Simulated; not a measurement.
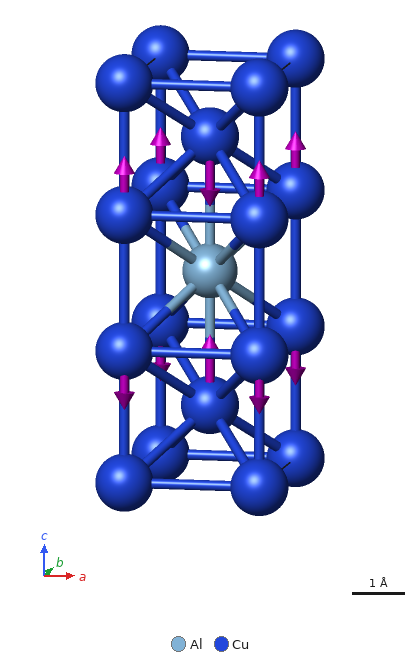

Phonons of solid AlCu₅ (a generated structure), space group Pmmm (No. 47), at the zone centre. The optical levels lie at 85, 91, 111, 131, 149, 163, 168 (×2), 188, 195, 198, 217, 218, 275, 279 cm⁻¹. One mode is drawn. Displacements are drawn as purple arrows; their common scale and sign are arbitrary. Style: ball-and-stick. Shown: the cell of the calculation, slightly off an axis.

Method: DFT PBE, scalar-relativistic, plane waves, PAW. (plane-wave cutoff 420 eV; k-point mesh 16 × 12 × 6; occupations fermi dirac; smearing width 0.15 eV; no spin polarisation)

The frequencies depend somewhat on the k-mesh and the smearing.

**Which of these frequencies is the drawn mode's?**

The level at 198 cm⁻¹. This is the A_g mode, optical level 10 of 14, counted from below (close levels taken together), Raman-active by symmetry. The Al and Cu (1a) atoms stay at rest; all motion is along c; atoms of one kind move against one another, with no net shift of any sublattice.

The PBE phonon run behind this took 10 min of wall time on 4 threads of Intel Xeon Platinum 8259CL (Skylake/Cascade Lake), with a peak memory of 3.4 GiB. The host was shared with other jobs. The program was a development build.
